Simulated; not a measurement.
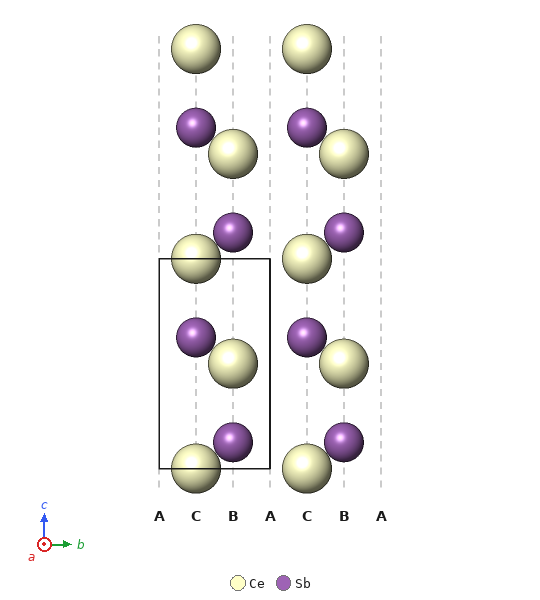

The picture looks along a close-packed row of the hexagonal mesh; c points upwards. The dashed lines mark the three columns A (0, 0), B (1/3, 2/3) and C (2/3, 1/3). The sequence starts with the first layer at or above the cell's origin.

CeSb: the input geometry of an electronic-structure calculation (not necessarily at equilibrium); the starting structure was generated, so it need not be a known form of this composition.

Question: Read off the stacking sequence over one period.

Answer: Ce(C) – Sb(B) – Ce(B) – Sb(C) (four layers in 8.06 Å).

Question: How are the Sb layers alone stacked?

Answer: Sb layers alone: BC, the hexagonal close-packed type.

Question: Which positions between or in the Sb layers do the other atoms fill?

Answer: Ce: two tetrahedral sites, counted in one hexagonal cell.

Question: What short polytype symbol fits?

Answer: Polytype symbol 2H, the symbol of a tetrahedral polytype (number of double layers in the repeat and lattice).

Timing: the PBEsol cell relaxation behind this (4 atoms in its input) was stopped at its time limit after 5.1 min of wall time on 4 threads (processor not recorded). The program was a development build.
